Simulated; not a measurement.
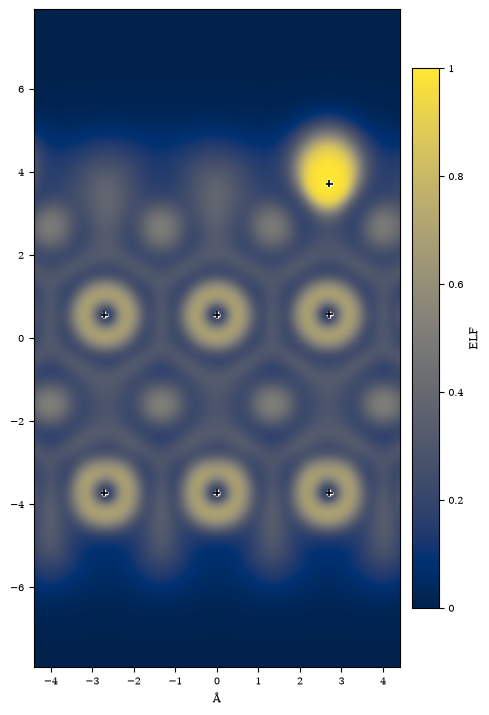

The ELF on a plane through atoms (crosses mark nuclei in the plane).

Theory: DFT PBE, scalar-relativistic, plane waves, PAW.

Candidates:
A. HRu₃₆ (slab), a = 8.12 Å, b = 8.12 Å, c = 22.42 Å, α = 90.00°, β = 90.00°, γ = 60.00°. Relaxed with some atoms or directions held in place (force components of up to 0.5 eV/Å remain); computed without spin polarisation.
B. Cu (slab), a = 7.67 Å, b = 3.62 Å, c = 27.59 Å, α = 90.00°, β = 90.00°, γ = 76.37°. Not relaxed (largest force 1.2 eV/Å); computed without spin polarisation.
C. Al, a = 8.10 Å, b = 8.10 Å, c = 8.10 Å, α = 90.00°, β = 90.00°, γ = 90.00°. Space group Fm-3m; a generated structure, not necessarily the stable one.

> Which candidate gave the map?

Candidate A: HRu₃₆ on the (010) plane of the calculation cell, a cut from vacuum to vacuum, which holds Ru and H. Ru–Ru (2.71 Å): the ELF is about 0.30 at the midpoint (no localised pair shows between them).

Wall-clock times: PBE relaxation (37 atoms), 4.5 min; PBE single point (2 runs, 32 atoms), 23 s to 12 min each. They ran on 8 threads of Arm Neoverse V1. This isn't a like-for-like benchmark. The hosts were shared, and the program was a development build.
